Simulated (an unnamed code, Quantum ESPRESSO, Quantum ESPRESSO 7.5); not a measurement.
# Ballistic transmission: Ga chain with one Cu atom in line

Wanted: the transmission near the Fermi level and the conductance of this junction: Ga chain with one Cu atom in line.

Method: plane-wave DFT, LDA, GBRV ultrasoft pseudopotentials (cross-check by the unnamed code with PAW datasets), in Quantum ESPRESSO 7.5.

## Step 1: The starting structure

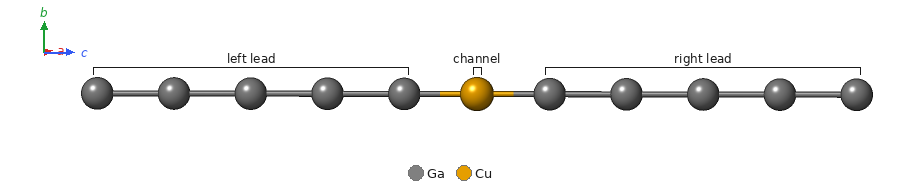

Start, viewed from the side, with the c axis across the page; gallium grey, copper orange.

The cell holds 11 atoms: 10 Ga and 1 Cu. Cell: a = 7.500 Å, b = 7.500 Å, c = 27.784 Å, α = 90.0°, β = 90.0°, γ = 90.0°. Regions: left lead, 5 atoms (5 Ga); channel, 1 atom (1 Cu); right lead, 5 atoms (5 Ga). Vacuum lies along a and b. The structure is stacked along c, and the current runs across the ab planes.

## Step 2: SCF with pw.x

One periodic cell holds a stretch of lead, the junction and more lead; the atoms stay as built.

File scf.in:

```
&control
  prefix = 'scf'
  outdir = './out'
  pseudo_dir = './pseudo'
  calculation = 'scf'
  tprnfor = .true.
/
&system
  ibrav = 0
  nat = 11
  ntyp = 2
  ecutwfc = 34
  ecutrho = 170
  occupations = 'smearing'
  smearing = 'mv'
  degauss = 0.01
/
&electrons
  conv_thr = 1e-07
  mixing_beta = 0.25
  electron_maxstep = 120
  mixing_mode = 'local-TF'
/
ATOMIC_SPECIES
  Ga  69.7230  ga_lda_v1.4.uspp.F.UPF
  Cu  63.5460  cu_lda_v1.2.uspp.F.UPF
CELL_PARAMETERS angstrom
  7.50000000000000 0.00000000000000 0.00000000000000
  0.00000000000000 7.50000000000000 0.00000000000000
  0.00000000000000 0.00000000000000 27.78380000000000
ATOMIC_POSITIONS crystal
  Ga  0.500000000000 0.500000000000 0.000000000000
  Ga  0.500000000000 0.500000000000 0.091780102074
  Ga  0.500000000000 0.500000000000 0.183560204148
  Ga  0.500000000000 0.500000000000 0.275340306222
  Ga  0.500000000000 0.500000000000 0.367120408295
  Cu  0.500000000000 0.500000000000 0.454109948963
  Ga  0.500000000000 0.500000000000 0.541099489631
  Ga  0.500000000000 0.500000000000 0.632879591705
  Ga  0.500000000000 0.500000000000 0.724659693778
  Ga  0.500000000000 0.500000000000 0.816439795852
  Ga  0.500000000000 0.500000000000 0.908219897926
K_POINTS automatic
  1 1 3 0 0 0
```

On the command line:

```
$ OMP_NUM_THREADS=1 mpirun -n 4 pw.x -nk 1 -in scf.in > scf.out
```

Log:

```text
Program PWSCF v.7.5 starts
[citation notice left out]

     Parallel version (MPI & OpenMP), running on       4 processor cores
     Number of MPI processes:                 4
     Threads/MPI process:                     1

     MPI processes distributed on     1 nodes
[...]
Current dimensions of program PWSCF are:
     Max number of different atomic species (ntypx) = 10
     Max number of k-points (npk) =  40000
     Max angular momentum in pseudopotentials (lmaxx) =  4
     Message from routine setup:
     using ibrav=0 with symmetry is DISCOURAGED, use correct ibrav instead

     R & G space division:  proc/nbgrp/npool/nimage =       4
     Subspace diagonalization in iterative solution of the eigenvalue problem:
     a serial algorithm will be used

     Parallelization info
     --------------------
     sticks:   dense  smooth     PW     G-vecs:    dense   smooth      PW
     Min         677     544    138                98679    70610    9020
     Max         678     545    139                98700    70621    9031
     Sum        2709    2177    553               394741   282459   36099

     Using Slab Decomposition

     bravais-lattice index     =            0
     lattice parameter (alat)  =      14.1729  a.u.
     unit-cell volume          =   10546.5586 (a.u.)^3
     number of atoms/cell      =           11
     number of atomic types    =            2
     number of electrons       =       209.00
     number of Kohn-Sham states=          126
     kinetic-energy cutoff     =      34.0000  Ry
     charge density cutoff     =     170.0000  Ry
     scf convergence threshold =      1.0E-07
     mixing beta               =       0.2500
     number of iterations used =            8  local-TF  mixing
     Exchange-correlation= SLA  PZ   NOGX NOGC
                           (   1   1   0   0   0   0   0)

     celldm(1)=  14.172946  celldm(2)=   0.000000  celldm(3)=   0.000000
     celldm(4)=   0.000000  celldm(5)=   0.000000  celldm(6)=   0.000000

     crystal axes: (cart. coord. in units of alat)
               a(1) = (   1.000000   0.000000   0.000000 )
               a(2) = (   0.000000   1.000000   0.000000 )
               a(3) = (   0.000000   0.000000   3.704507 )

     reciprocal axes: (cart. coord. in units 2 pi/alat)
               b(1) = (  1.000000  0.000000  0.000000 )
               b(2) = (  0.000000  1.000000  0.000000 )
               b(3) = (  0.000000  0.000000  0.269941 )

     PseudoPot. # 1 for Ga read from file:
     ./pseudo/ga_lda_v1.4.uspp.F.UPF
     Pseudo is Ultrasoft + core correction, Zval = 19.0
     Generated by new atomic code, or converted to UPF format
     Using radial grid of  871 points,  6 beta functions with:
                l(1) =   0
                l(2) =   0
                l(3) =   1
                l(4) =   1
                l(5) =   2
                l(6) =   2
     Q(r) pseudized with  8 coefficients,  rinner =    1.250   1.250   1.250
                                                       1.250   1.250

     PseudoPot. # 2 for Cu read from file:
     ./pseudo/cu_lda_v1.2.uspp.F.UPF
     Pseudo is Ultrasoft + core correction, Zval = 19.0
     Generated by new atomic code, or converted to UPF format
     Using radial grid of  867 points,  6 beta functions with:
                l(1) =   0
                l(2) =   0
                l(3) =   1
                l(4) =   1
                l(5) =   2
                l(6) =   2
     Q(r) pseudized with  8 coefficients,  rinner =    1.150   1.150   1.150
                                                       1.150   1.150

     atomic species   valence    mass     pseudopotential
     Ga               19.00    69.72300     Ga( 1.00)
     Cu               19.00    63.54600     Cu( 1.00)

      8 Sym. Ops. (no inversion) found

   Cartesian axes

     site n.     atom                  positions (alat units)
         1        Ga     tau(   1) = (   0.5000000   0.5000000   0.0000000  )
         2        Ga     tau(   2) = (   0.5000000   0.5000000   0.3400000  )
         3        Ga     tau(   3) = (   0.5000000   0.5000000   0.6800000  )
         4        Ga     tau(   4) = (   0.5000000   0.5000000   1.0200000  )
         5        Ga     tau(   5) = (   0.5000000   0.5000000   1.3600000  )
         6        Cu     tau(   6) = (   0.5000000   0.5000000   1.6822533  )
         7        Ga     tau(   7) = (   0.5000000   0.5000000   2.0045067  )
         8        Ga     tau(   8) = (   0.5000000   0.5000000   2.3445067  )
         9        Ga     tau(   9) = (   0.5000000   0.5000000   2.6845067  )
        10        Ga     tau(  10) = (   0.5000000   0.5000000   3.0245067  )
        11        Ga     tau(  11) = (   0.5000000   0.5000000   3.3645067  )

     number of k points=     2  Marzari-Vanderbilt smearing, width (Ry)=  0.0100
                       cart. coord. in units 2pi/alat
        k(    1) = (   0.0000000   0.0000000   0.0000000), wk =   0.6666667
        k(    2) = (   0.0000000   0.0000000   0.0899805), wk =   1.3333333

     Dense  grid:   394741 G-vectors     FFT dimensions: (  60,  60, 225)

     Smooth grid:   282459 G-vectors     FFT dimensions: (  54,  54, 200)

     Estimated max dynamical RAM per process >     460.69 MB

     Estimated total dynamical RAM >       1.80 GB

     Initial potential from superposition of free atoms

     starting charge     198.0000, renormalised to     209.0000

     negative rho (up, down):  9.036E-03 0.000E+00
     Starting wfcs are  133 randomized atomic wfcs

     total cpu time spent up to now is        2.8 secs

     per-process dynamical memory:   123.6 Mb

     Self-consistent Calculation

     iteration #  1     ecut=    34.00 Ry     beta= 0.25
     Davidson diagonalization with overlap
     ethr =  1.00E-02,  avg # of iterations =  6.5

     negative rho (up, down):  6.366E-01 0.000E+00

     total cpu time spent up to now is       14.6 secs

     total energy              =   -4543.45569639 Ry
     estimated scf accuracy    <     188.93649768 Ry

     iteration #  2     ecut=    34.00 Ry     beta= 0.25
[...]
negative rho (up, down):  8.558E-01 0.000E+00

[...]
total energy              =   -4552.18348277 Ry
     estimated scf accuracy    <      20.74019537 Ry

     iteration #  3     ecut=    34.00 Ry     beta= 0.25
[...]
negative rho (up, down):  1.071E+00 0.000E+00

[...]
total energy              =   -4551.71150581 Ry
     estimated scf accuracy    <       5.83267422 Ry

[...]
total energy              =   -4551.82894471 Ry
     estimated scf accuracy    <       0.20157752 Ry

     iteration #  7     ecut=    34.00 Ry     beta= 0.25
[...]
negative rho (up, down):  3.990E-01 0.000E+00

[...]
total energy              =   -4551.82781773 Ry
     estimated scf accuracy    <       0.04461303 Ry

     iteration #  8     ecut=    34.00 Ry     beta= 0.25
[...]
negative rho (up, down):  1.554E-01 0.000E+00

[...]
total energy              =   -4551.81758411 Ry
     estimated scf accuracy    <       0.02414829 Ry

     iteration #  9     ecut=    34.00 Ry     beta= 0.25
[...]
negative rho (up, down):  6.374E-02 0.000E+00

[...]
total energy              =   -4551.81026383 Ry
     estimated scf accuracy    <       0.02716669 Ry

     iteration # 10     ecut=    34.00 Ry     beta= 0.25
[...]
negative rho (up, down):  1.656E-02 0.000E+00

[...]
total energy              =   -4551.81152035 Ry
     estimated scf accuracy    <       0.00156532 Ry

     iteration # 11     ecut=    34.00 Ry     beta= 0.25
[...]
negative rho (up, down):  8.812E-03 0.000E+00

[...]
total energy              =   -4551.81176408 Ry
     estimated scf accuracy    <       0.00030492 Ry

     iteration # 12     ecut=    34.00 Ry     beta= 0.25
[...]
negative rho (up, down):  3.478E-03 0.000E+00

[...]
total energy              =   -4551.81167500 Ry
     estimated scf accuracy    <       0.00009840 Ry

     iteration # 13     ecut=    34.00 Ry     beta= 0.25
[...]
negative rho (up, down):  5.778E-04 0.000E+00

[...]
total energy              =   -4551.81168125 Ry
     estimated scf accuracy    <       0.00013210 Ry

     iteration # 14     ecut=    34.00 Ry     beta= 0.25
[...]
negative rho (up, down):  1.183E-04 0.000E+00

[...]
total energy              =   -4551.81167504 Ry
     estimated scf accuracy    <       0.00004687 Ry

     iteration # 15     ecut=    34.00 Ry     beta= 0.25
[...]
negative rho (up, down):  1.605E-04 0.000E+00

[...]
total energy              =   -4551.81168216 Ry
     estimated scf accuracy    <       0.00000120 Ry

     iteration # 16     ecut=    34.00 Ry     beta= 0.25
[...]
negative rho (up, down):  1.530E-04 0.000E+00

[...]
total energy              =   -4551.81168278 Ry
     estimated scf accuracy    <       0.00000114 Ry

     iteration # 17     ecut=    34.00 Ry     beta= 0.25
[...]
negative rho (up, down):  1.597E-04 0.000E+00

[...]
total energy              =   -4551.81168312 Ry
     estimated scf accuracy    <       0.00000029 Ry

     iteration # 18     ecut=    34.00 Ry     beta= 0.25
[...]
negative rho (up, down):  1.711E-04 0.000E+00

[...]
total energy              =   -4551.81168316 Ry
     estimated scf accuracy    <       0.00000013 Ry

     iteration # 19     ecut=    34.00 Ry     beta= 0.25
[...]
negative rho (up, down):  1.764E-04 0.000E+00

[...]
End of self-consistent calculation

          k = 0.0000 0.0000 0.0000 ( 35297 PWs)   bands (ev):

  -113.2572 -96.6341 -96.6341 -96.6341 -96.6341 -96.5059 -96.5059 -96.3323
   -96.3323 -96.3316 -96.3316 -96.3227 -96.3227 -96.3227 -96.3227 -96.3030
   -96.3030 -96.3030 -96.3030 -96.2905 -96.2814 -96.2553 -96.2553 -96.2553
   -96.2553 -96.2497 -96.2495 -96.2460 -96.2460 -96.1918 -96.1917 -71.2670
   -71.0333 -71.0333 -17.4679 -17.4559 -17.4225 -17.4225 -17.4225 -17.4224
   -17.4129 -17.3579 -17.3579 -17.3570 -17.3570 -17.3046 -17.2077 -17.2035
   -17.2035 -17.1464 -17.1464 -17.1163 -17.1163 -17.1111 -17.1082 -17.1082
   -17.1002 -17.1001 -17.1000 -17.0999 -17.0983 -17.0983 -17.0759 -17.0759
   -17.0748 -17.0748 -17.0728 -17.0728 -17.0303 -17.0303 -17.0251 -17.0251
   -17.0251 -17.0251 -17.0138 -16.9835 -16.9835 -16.9168 -16.9168 -16.9155
   -16.9093 -16.9093 -16.8148 -16.7868  -9.2759  -9.1344  -9.0192  -8.6240
    -8.3032  -7.6208  -7.2207  -6.1938  -5.7823  -4.4837  -4.4837  -4.3596
    -4.3347  -4.1332  -4.1329  -3.6448  -2.1657  -2.1657  -2.0196  -1.9880
    -1.9880  -1.8972  -1.8972  -1.6611  -1.4002  -1.4002  -1.1615  -1.1615
    -0.3755  -0.3755  -0.1117  -0.1117   0.6202   0.8420   0.9239   0.9239
     0.9468   1.0401   1.1394   1.2541   1.2542   1.6030

          k = 0.0000 0.0000 0.0900 ( 35318 PWs)   bands (ev):

  -113.2572 -96.6341 -96.6341 -96.6341 -96.6341 -96.5059 -96.5059 -96.3323
   -96.3323 -96.3316 -96.3316 -96.3227 -96.3227 -96.3227 -96.3227 -96.3030
   -96.3030 -96.3030 -96.3030 -96.2905 -96.2814 -96.2553 -96.2553 -96.2553
   -96.2553 -96.2497 -96.2495 -96.2460 -96.2460 -96.1918 -96.1917 -71.2671
   -71.0333 -71.0333 -17.4657 -17.4590 -17.4225 -17.4225 -17.4225 -17.4224
   -17.4114 -17.3579 -17.3579 -17.3570 -17.3570 -17.3058 -17.2062 -17.2035
   -17.2035 -17.1464 -17.1464 -17.1163 -17.1163 -17.1124 -17.1082 -17.1082
   -17.1002 -17.1001 -17.1000 -17.0999 -17.0983 -17.0983 -17.0758 -17.0758
   -17.0748 -17.0748 -17.0728 -17.0728 -17.0303 -17.0303 -17.0251 -17.0251
   -17.0251 -17.0251 -17.0129 -16.9835 -16.9835 -16.9168 -16.9168 -16.9158
   -16.9093 -16.9093 -16.8146 -16.7869  -9.2680  -9.1676  -8.9676  -8.6913
    -8.2100  -7.7612  -7.0339  -6.4585  -5.4576  -4.8139  -4.4840  -4.4840
    -4.1498  -4.1330  -4.1330  -3.3234  -2.5938  -2.1490  -2.1490  -2.0553
    -2.0553  -1.7985  -1.7985  -1.5297  -1.5297  -1.0318  -0.9964  -0.9964
    -0.5988  -0.5988  -0.1145   0.1446   0.1446   0.6418   0.6418   0.9050
     0.9679   1.2084   1.4307   1.5351   1.7101   1.9455

     the Fermi energy is    -1.9780 ev

!    total energy              =   -4551.81168319 Ry
     estimated scf accuracy    <       0.00000005 Ry
     smearing contrib. (-TS)   =       0.00035131 Ry
     internal energy E=F+TS    =   -4551.81203449 Ry

     The total energy is F=E-TS. E is the sum of the following terms:
     one-electron contribution =   -6919.30485072 Ry
     hartree contribution      =    3441.72187014 Ry
     xc contribution           =    -513.19635416 Ry
     ewald contribution        =    -561.03269975 Ry

     convergence has been achieved in  19 iterations

     negative rho (up, down):  1.764E-04 0.000E+00

     Forces acting on atoms (cartesian axes, Ry/au):

     atom    1 type  1   force =     0.00000000    0.00000000    0.00256863
     atom    2 type  1   force =     0.00000000    0.00000000    0.00695285
     atom    3 type  1   force =     0.00000000    0.00000000    0.00778615
     atom    4 type  1   force =     0.00000000    0.00000000   -0.00715743
     atom    5 type  1   force =     0.00000000    0.00000000    0.01133683
     atom    6 type  2   force =     0.00000000    0.00000000   -0.00001379
     atom    7 type  1   force =     0.00000000    0.00000000   -0.01135601
     atom    8 type  1   force =     0.00000000    0.00000000    0.00714844
     atom    9 type  1   force =     0.00000000    0.00000000   -0.00776603
     atom   10 type  1   force =     0.00000000    0.00000000   -0.00695347
     atom   11 type  1   force =     0.00000000    0.00000000   -0.00254617

     Total force =     0.024301     Total SCF correction =     0.000295

[...]
=------------------------------------------------------------------------------=
   JOB DONE.
=------------------------------------------------------------------------------=
```

Wall time 2.7 min (4 MPI ranks of Arm Neoverse V2, shared host); peak memory 1.9 GiB.

This step gave:

| Property | Result |
| --- | --- |
| free energy | -61930.5529 eV |
| Fermi energy | -1.978 eV |

The program's own clock; routines nest. Time by routine:

```csv
routine,wall time (s),calls
PWSCF,162.6,1
electrons,158.2,1
c_bands,113.8,19
cegterg,112.5,38
h_psi,61.4,221
fftw,49.56,29824
vloc_psi,44.53,221
sum_band,24.15,19
calbec,12.02,267
newd,11.05,20
mix_rho,9.4,19
h_psi:calbec,8.2,221
s_psi,8.16,221
add_vuspsi,8.16,221
```

The run needed 19 iterations to bring the estimated error under 1e-07 Ry; the largest force on any atom, held or free, is 0.29 eV/Å.

(Continued in part 2 of 4.)

[Logs are printed without paths, hosts, clocks, repeated set-up lines and the standing remarks that a program may print on its own settings, such as how far it seeks lower states.]

[Hosts, paths, dates, database ids (printed as entryN), source tags and the programs' standing remarks are cut or masked in the printed files.]

[Maps of the electrostatic potential energy from the unnamed code leave out the sawtooth potential of an applied field or a dipole correction, so their vacuum need not be flat; planar profiles and work functions include it.]
